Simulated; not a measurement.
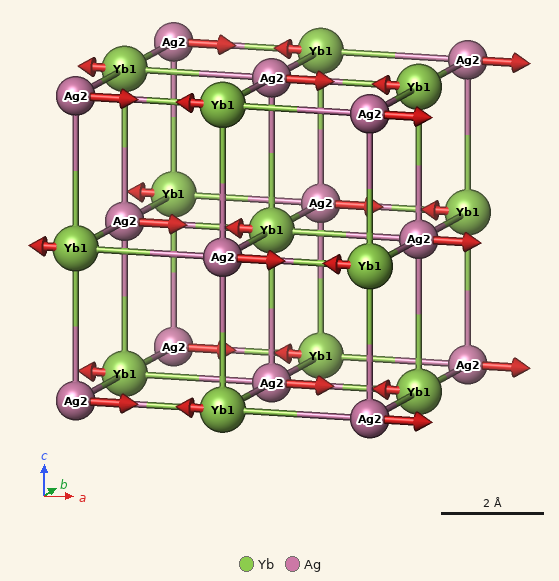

The lowest optical mode of solid YbAg (a generated structure), space group Fm-3m (No. 225), at the zone centre. The red arrows give the relative displacements of the atoms. The picture is a ball-and-stick view of the conventional cell (4 times the calculation's cell), seen slightly off an axis. Lengths and directions refer to the drawn axes.

Theory: DFT PBE, scalar-relativistic, plane waves, PAW. (plane-wave cutoff 420 eV; k-point mesh 16 × 16 × 16; occupations fermi dirac; smearing width 0.15 eV; no spin polarisation)

The frequencies depend somewhat on the k-mesh and the smearing.

Is the structure stable against all modes at this point?

Yes: this softest mode has a real frequency, and so have all others here. That speaks for this wave vector alone: the rest of the zone isn't judged here. This is the T₁u mode (triply degenerate; one member of the set is drawn) at 106 cm⁻¹, the only optical level, infrared-active by symmetry. The Ag sublattice moves against the Yb sublattice, along a; the kinetic energy is shared as Ag 62 %, Yb 38 %. In this calculation the crystal has no gap, so free carriers would screen its infrared response.

Limits of the set-up: 4f states are treated without a Hubbard U.

The PBE phonon run behind this needed 2.2 min (wall time) on one thread of Arm Neoverse V2, with a peak memory of 1.4 GiB. Command: `dft run input.yaml --threads 1 --pin off --max-ram 2048MiB --backend cpu --events-out ev --progress --plain --runs-dir out`. The host was shared with other jobs. The program was a development build.
